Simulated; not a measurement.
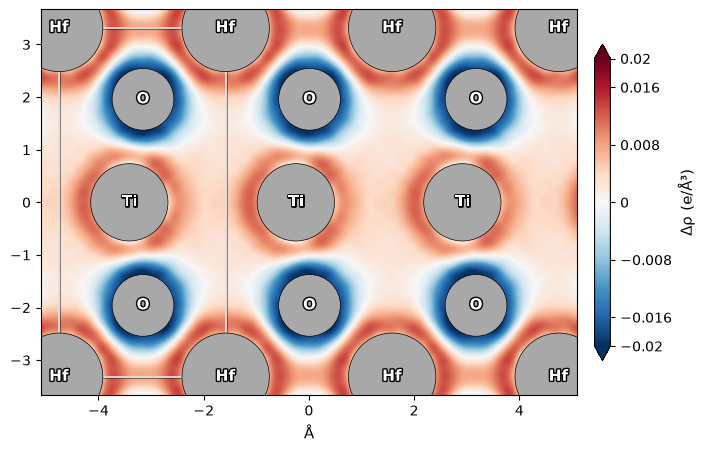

HfTiO4. Difference of the valence pseudo-densities of two functionals at the same geometry, on the (11̄0) plane of the calculation cell: one of PBE and r2SCAN less the other.

Space group Cmm2; a structure generated by program, which may or may not match a known phase; computed without spin polarisation.

Both computed with an electronic-structure code (plane waves, PAW), on the same k-point mesh. Grey discs cover the atomic cores.

> Which was subtracted from which, and what does the map show?

It is PBE less r2SCAN. Against r2SCAN, PBE gives more density around Hf (+0.007 e/Å³ on average at 1.2 Å from the nucleus), less density around O (−0.014 e/Å³ on average at 0.7 Å from the nucleus) and a change of +0.009 e/Å³ at the midpoint of Hf–O and +0.008 e/Å³ at the midpoint of Hf–Hf.

Time and hardware: of two timed runs behind this (inputs of 6 atoms), the shorter needed 42 s of wall time and the longer 43 s, on 4 threads of Intel Xeon Platinum 8375C (Ice Lake). The hosts were shared with other jobs. The program was a development build.
